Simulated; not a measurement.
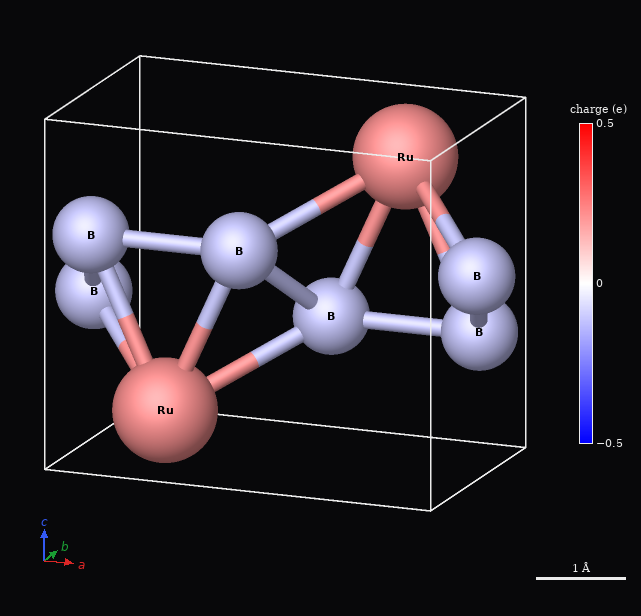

Crystal structure, ball-and-stick style, seen slightly off an axis. The parallelepiped is the simulation cell. The atoms of this B$_{2}$Ru cell are coloured by their Bader charge.

Theory: DFT, PAW plane waves, r2SCAN. Numerical settings: a kinetic-energy cutoff of 500 eV, Brillouin-zone sampling on a 6×10×7 mesh, Fermi-Dirac smearing of 0.1 eV, no spin polarisation. The pressure of the cell is -13 GPa.

> Which way does the charge move?

Most positive: Ru; most negative: B. Charges: about B -0.1 e; Ru +0.2 e. Little charge moves, as in a metallic or covalent solid.

Note that this is a generated cell, made by putting these elements into a known structure type (the compound may or may not exist in this form), and that it hasn't been relaxed. It was run through an electronic-structure code as a DFT input.

At this level of theory the cell isn't at rest (stretched, at -13 GPa), so its distances can differ from those at equilibrium, the more so the softer the solid.

Time and hardware: the run behind this (6 atoms in its input) took 85 s on one thread (processor not recorded). The program was a development build.
